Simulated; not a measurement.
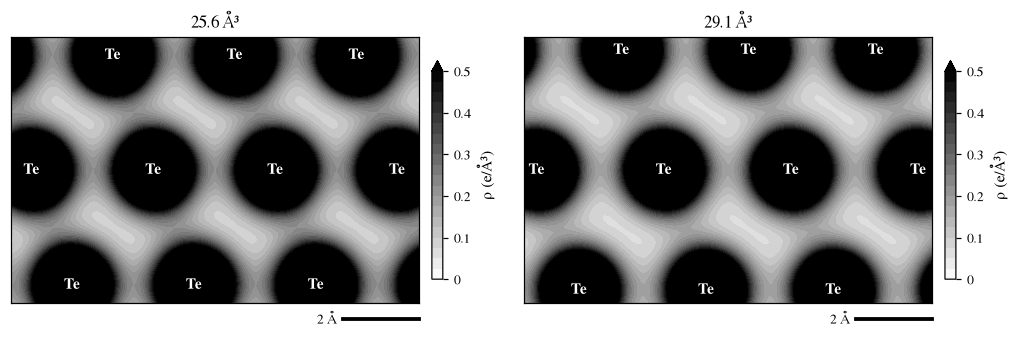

Te. The valence electron density of cells scaled evenly to different volumes (given per atom above each panel), on the (001) plane of each (indices in the axes of the cell below), at one length scale and on one colour scale.

A generated structure, not necessarily the stable one.

Computed with an electronic-structure code, DFT, revPBE, plane waves (420 eV) with PAW, scalar-relativistic.

The largest cell:

```cif
data_structure
_symmetry_space_group_name_H-M 'P 1'
_symmetry_Int_Tables_number 1
_cell_length_a 3.3547
_cell_length_b 3.3547
_cell_length_c 3.3547
_cell_angle_alpha 109.471
_cell_angle_beta 109.471
_cell_angle_gamma 109.471
_cell_volume 29.06
loop_
_atom_site_label
_atom_site_type_symbol
_atom_site_fract_x
_atom_site_fract_y
_atom_site_fract_z
_atom_site_occupancy
Te1 Te 0.00000 0.00000 0.00000 1
```

| volume (Å³/atom) | Te–Te contact in the plane (Å) | ρ at its midpoint (e/Å³) | 
| --- | --- | --- |
| 25.58 | 3.215 | 0.224 | 
| 27.90 | 3.309 | ? | 
| 29.06 | 3.355 | 0.179 | 

Question: What values belong in the row with question marks?

Answer: Over the known rows ln ρ falls by 1.60 per Å of Te–Te distance (the line through the two), which gives 0.193 e/Å³ at 3.309 Å; the calculation gives 0.193 e/Å³.

Time and hardware: 3 timed runs behind this needed 0.94 to 1.5 s of wall time each, on 2 threads of Intel Xeon 6975P-C (Granite Rapids). The hosts were shared, and the program was a development build.
